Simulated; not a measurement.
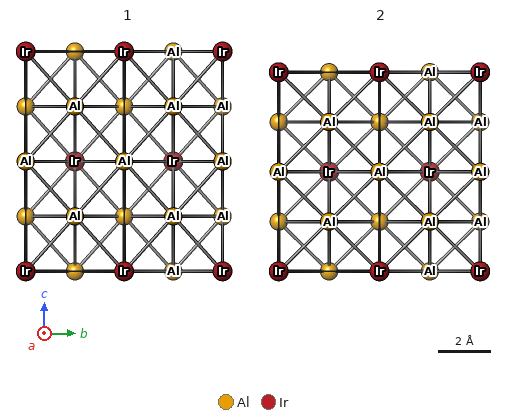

Two geometries of solid Al$_{3}$Ir (built on the TiAl3 (D0_22)_139 type) (coarse preliminary run), drawn at one scale. One is the start of a relaxation, the other its converged end. Style: ball-and-stick. Shown: the conventional cell (2 times the calculation's cell), repeated 1 × 2 × 1 with one cell outlined, along the a axis. Lengths and directions refer to the drawn axes.

All numbers below come from an electronic-structure code, DFT PBE, scalar-relativistic, plane waves, PAW. (plane-wave cutoff 420 eV; k-point mesh 6 × 6 × 6; occupations gaussian; smearing width 0.1 eV; no spin polarisation; cell and atoms relaxed; force threshold 0.04 eV/Å; at most 70 steps)

Question: Which of the two is the end point?

Answer: Structure 2 is the relaxed one. Case: TiAl3 (D0_22) type (I4/mmm, No. 139). No atom moves by more than 0.005 Å relative to the cell. Cell: a = b 3.800 → 3.892 Å (+2.4 %), c 8.489 → 7.689 Å (−9.4 %). Volume −5.0 %. Among the contacts that change: Al–Al 2.849 → 2.735 Å, Al–Ir 2.849 → 2.735 Å, Al–Al 2.687 → 2.752 Å, Al–Ir 2.687 → 2.752 Å. The space group stays I4/mmm (No. 139). After 3 accepted moves (4 points after the start) the energy has fallen by 0.386 eV per cell of the calculation. All forces vanish by symmetry, so only the cell relaxes. The pressure goes from −5.90 to −0.28 GPa. The SCF was repeated once at an unchanged geometry on a basis and grid sized afresh for the cell, which shifted the energy by 0.5 meV per cell of the calculation at most. The run took 9.4 s on 1 thread of Intel(R) Xeon(R) Platinum 8488C (Sapphire Rapids), with other jobs on the host, peak memory 0.4 GiB.
